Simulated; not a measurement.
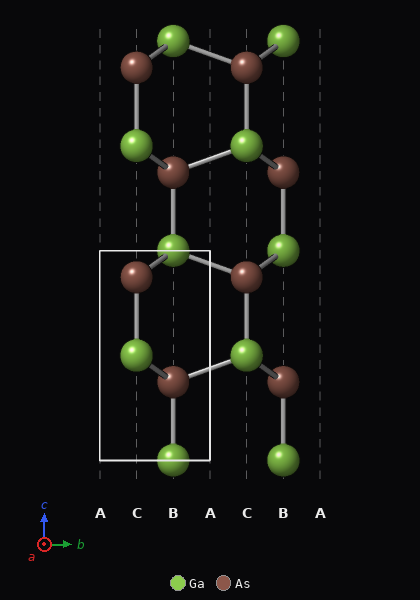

Projection along an edge of the hexagonal mesh, stacking direction c upwards. The dashed lines mark the three columns A (0, 0), B (1/3, 2/3) and C (2/3, 1/3). The sequence starts with the first layer at or above the cell's origin.

System GaAs; source of the atomic positions: the input geometry of an electronic-structure calculation (not necessarily at equilibrium); the starting structure was generated, so it need not be a known form of this composition.

Give the sequence of layers in one repeat, with element and column.

Answer. Ga(B) – As(B) – Ga(C) – As(C) (four layers in 6.58 Å).

How are the As layers alone stacked?

Answer. As layers alone: BC, the hexagonal close-packed type.

Which positions between or in the As layers do the other atoms fill?

Answer. Ga: two tetrahedral sites (per hexagonal cell).

What short polytype symbol fits?

Answer. Polytype symbol 2H, the symbol of a tetrahedral polytype (number of double layers in the repeat and lattice).

Time and hardware: the PBE single point behind this (4 atoms in its input) took 1.2 s (wall time) on 4 threads (processor not recorded). The command was `dft run input.yaml --threads 4 --pin off --max-ram 3686MiB --backend cpu --events-out ev --progress --plain --runs-dir out`. The program was a development build.
